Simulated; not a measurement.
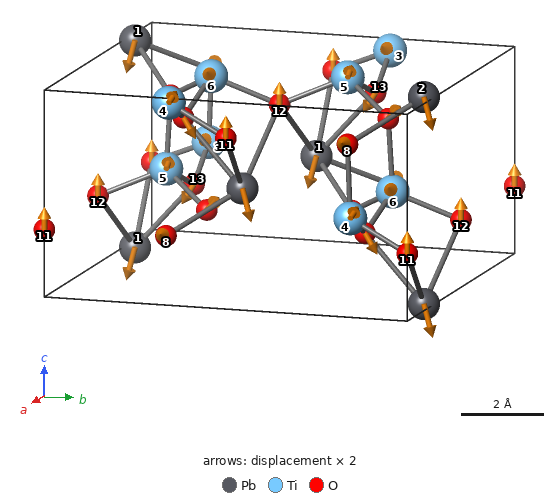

A relaxation of a crystal of Ti2PbO4 (a generated structure, set up in Ama2). The starting structure is drawn; orange arrows show the displacements (the part carried along by the change of the cell is left out), magnified 2 times.

Style: ball-and-stick. Shown: the conventional cell (2 times the calculation's cell), slightly off an axis. Lengths and directions refer to the drawn axes.

The start is a swapped structure.

All numbers below come from DFT, PAW plane waves, r2SCAN. (plane-wave cutoff 500 eV; k-point mesh 3 × 5 × 5; occupations fermi dirac; smearing width 0.1 eV; no spin polarisation; cell and atoms relaxed; force threshold 0.03 eV/Å; at most 60 steps)

Q: What did the optimiser do to the structure, and how much energy did it gain?

A: The largest moves relative to the cell, 0.43 Å, are those of Pb atoms. By element the largest moves are Pb 0.43 Å, O 0.37 Å, Ti 0.26 Å. Cell: a 8.502 → 9.033 Å (+6.3 %), b 9.343 → 9.330 Å (−0.1 %), c 5.175 → 5.253 Å (+1.5 %). Volume +7.7 %. Among the contacts that change: O–Pb 2.732 → 3.318 Å, Ti–Ti 3.360 → 3.086 Å, Ti–Ti 3.095 → 3.342 Å, O–Pb 2.369 → 2.611 Å. Among the angles between lasting bonds that change: O–Ti–O 110.8° → 141.3°, Pb–O–Ti 113.2° → 85.6°, Ti–O–Ti 132.8° → 109.5°. The space group stays Ama2 (No. 40). The energy falls by 217 meV per atom in 14 accepted moves (16 points after the start). The largest force component goes from 1.7 to 0.0049 eV/Å. The pressure goes from 16.52 to −0.01 GPa. The line search rejected the trial step at point 3 of the run, counted from 0. At 1 point the geometry stayed and the basis and grid were re-selected for the new cell (energy shift of 0.5 meV per atom at most each time). Cost: 15 min on 2 threads of Arm Neoverse V1 (shared host), peak memory 1.1 GiB.
